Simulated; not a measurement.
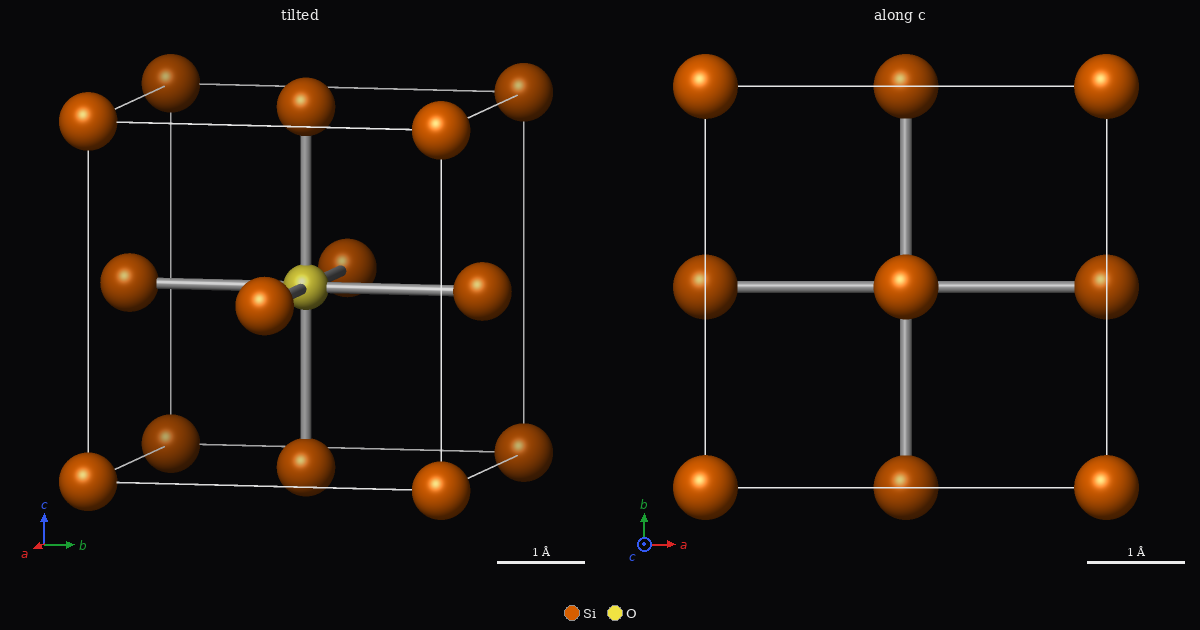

Ball-and-stick representation of a periodic structure, projected slightly off an axis and along the c axis. The edges of the conventional unit cell are marked. Cell: a = 4.18 Å, b = 4.18 Å, c = 4.18 Å, α = 90.00°, β = 90.00°, γ = 90.00°.

The structure comes from a structure type filled with these elements by a generator (whether the compound takes this form wasn't checked). Earlier steps of the study, as a rule a relaxation of our own, may have changed the cell and positions, so they can lie some per cent off the listed ones. An electronic-structure calculation with the program was run on it.

Question: Explain the picture.

Answer: Composition: Si$_{4}$O. The atoms follow space group Pm-3m (No. 221); the Bravais lattice is primitive cubic. Cell content 4 Si, 1 O; Z = 1. O bonds to six Si in an octahedral arrangement at about 2.1 Å. Si takes two kinds of site: 1a with no bonds drawn; 3c with two O in a linear arrangement at about 2.1 Å. The bonds build a three-dimensional framework; some Si atoms get no bond from the drawing's distance rule.

The numbers come from DFT PBE, scalar-relativistic, plane waves, PAW, using a 420 eV plane-wave basis, a 10×10×10 grid in reciprocal space, Gaussian smearing of 0.1 eV, no spin polarisation.

Question: What is the electronic character?

Answer: No gap: in this calculation bands cross the Fermi level.

Question: How are the electrons shared out in a Bader analysis?

Answer: Si +0.02 to +0.56 e; O -1.70 e.

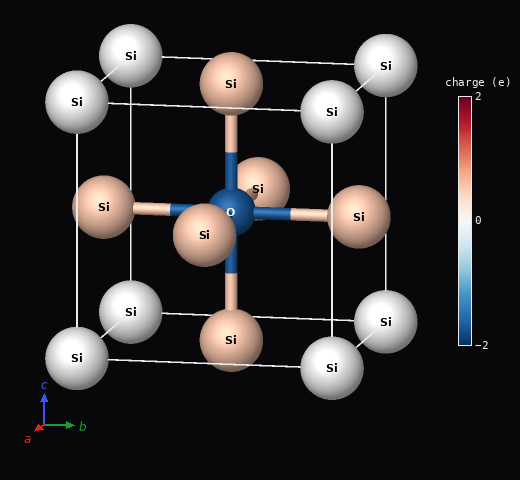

The atoms coloured by those charges. The run's cell of 5 atoms is drawn.

Question: Are forces and stress small enough to call this relaxed?

Answer: Yes. All forces vanish to within 0.01 eV/Å. The pressure is 0.0 GPa, close to zero.

Cost: the PBE single point behind this (5 atoms in its input) took 1.7 min of wall time on one thread of Intel Xeon at 2.5 GHz (Skylake/Cascade Lake), with a peak memory of 0.4 GiB. Command: `dft run input.yaml --threads 1 --pin off --max-ram 2560MiB --backend cpu --events-out ev --progress --plain --runs-dir out`. The host was shared with other jobs. The program was a development build.
